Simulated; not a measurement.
System: Cd4TeSe3.

Input

```
crystal:
  lattice:
    - [4.4653420159, 0.0, 0.0]
    - [0.0, 4.4653420159, 0.0]
    - [0.0, 0.0, 12.5236863331]
  atoms:
    - { symbol: Cd, position: [0.5, 0.0, 0.8799022961] }
    - { symbol: Cd, position: [0.0, 0.5, 0.1200977039] }
    - { symbol: Cd, position: [0.5, 0.0, 0.361162041] }
    - { symbol: Cd, position: [0.0, 0.5, 0.638837959] }
    - { symbol: Te, position: [0.0, 0.0, 0.5] }
    - { symbol: Se, position: [0.0, 0.0, 0.0] }
    - { symbol: Se, position: [0.5, 0.5, 0.2405774824] }
    - { symbol: Se, position: [0.5, 0.5, 0.7594225176] }
basis:
  ecutwfc: 420
kpoints:
  mp_grid: { grid: [8, 8, 4] }
hamiltonian:
  xc: pbe
scf:
  occupations: { method: gaussian, width: 0.02 }
output:
  forces: true
  stress: true
  eigenvalues: true
  write_density: true
  write_potential: true
  elf: true
  volumetric_format: npy
relax:
  adjacent_minimum: "off"
  f_tol: 0.01
  max_steps: 80
  cell: { stress_tol: 0.05 }
```

Launched as:

```sh
dft run input.yaml --threads 1 --pin off --max-ram 2560MiB --backend cpu --events-out ev --progress --plain --runs-dir out
```

Below, planes, directions and counts refer to the conventional cell (a = 4.46 Å, b = 4.46 Å, c = 12.56 Å, α = 90.00°, β = 90.00°, γ = 90.00°).

The fields are those of the run's last geometry, not of the input's.

Space group P-4m2; a structure generated by program, which may or may not match a known phase.

These are results of DFT PBE, scalar-relativistic, plane waves, PAW, not measurements.

> What can the converged valence pseudo-density and electron localisation function tell about the bonding?

Cd–Se (2.69 Å): ρ is about 0.35 e/Å³ halfway; the ELF is about 0.40 at the midpoint and 0.15 at its lowest between the atoms.
Cd–Te (2.83 Å): ρ at the midpoint is about 0.34 e/Å³; the ELF is about 0.50 at the midpoint.

> Metal or insulator at this level of theory?

It is gapped, with a Kohn–Sham gap of 0.38 eV at the computed k-points, an upper bound to the gap of this method.

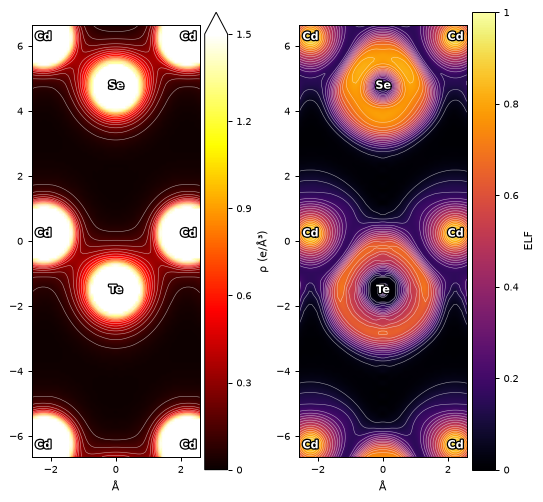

Computed valence pseudo-density and electron localisation function on the (100) plane of the conventional cell, in this order. 

The density is the valence pseudo-density of a PAW calculation; it isn't the true density close to the nuclei.

Run time: the PBE cell relaxation behind this (8 atoms in its input) took 11 min of wall time on one thread of Intel Xeon at 2.5 GHz (Skylake/Cascade Lake), with a peak memory of 0.96 GiB. The host was shared, and the program was a development build.
